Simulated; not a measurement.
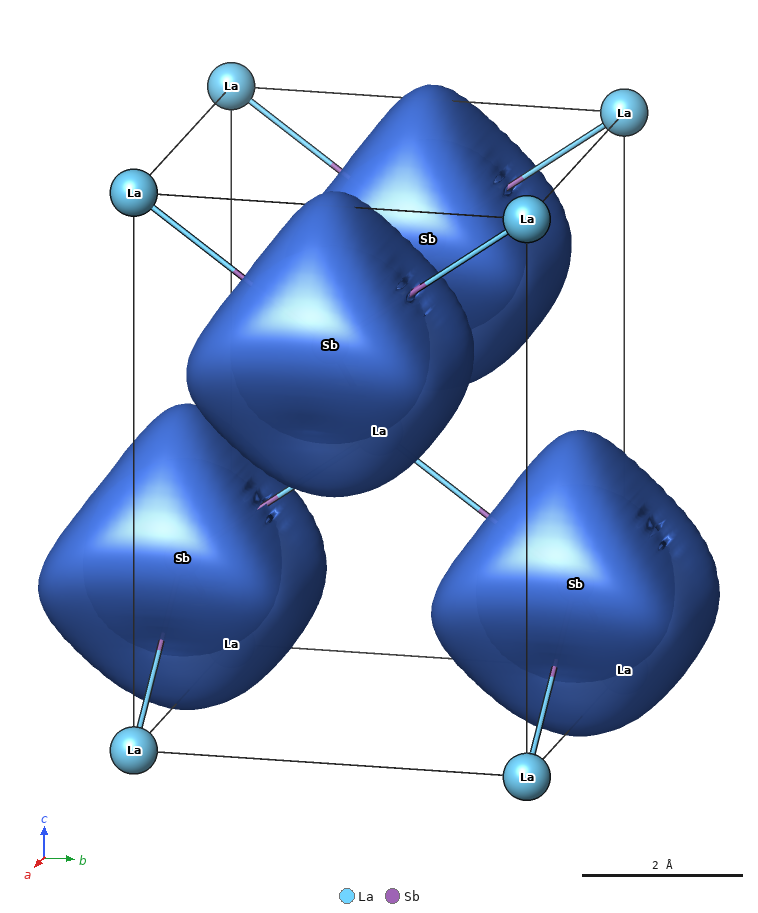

Figure. LaSb. Isosurface of the electron localisation function at 0.6 (blue), seen slightly off an axis. Core shells and regions of very low density are left out. Sticks mark near contacts.

Space group I-4m2; started from the zincblende prototype, which need not be the ambient phase; changed on purpose from its base cell (biaxial xy strain -1.2%).

Method: DFT, PBE, plane waves, PAW.

```
CELL_PARAMETERS angstrom
3.59406 3.59406 0.00000
-3.59406 3.59406 0.00000
0.00000 0.00000 7.27395
ATOMIC_POSITIONS crystal
La 0.00000 0.00000 0.00000
La 0.50000 0.50000 0.50000
Sb 0.50000 0.00000 0.25000
Sb 0.00000 0.50000 0.75000
```

Question: What do the ELF domains correspond to?

Answer: The surface consists of two regions wrapped around Sb (the valence shell of each), counted in one cell of 4 atoms. Regions shared between cells count once. Along the contacts the grid gives the following. La–Sb (3.12 Å): the ELF peaks at about 0.60 in the valence shell of Sb, 1.3 Å from its nucleus, and drops to about 0.30 between the two atoms.

Question: Does the calculation make it a metal, or give it a gap?

Answer: It is gapped, with a Kohn–Sham gap of 1.3 eV at the computed k-points, an upper bound to the gap of this method.

The PBE single point behind this (2 atoms in its input) took 4.2 s on 4 threads (processor not recorded). Launch command: `dft run input.yaml --threads 4 --pin off --max-ram 3686MiB --backend cpu --events-out ev --progress --plain --runs-dir out`. The program was a development build.
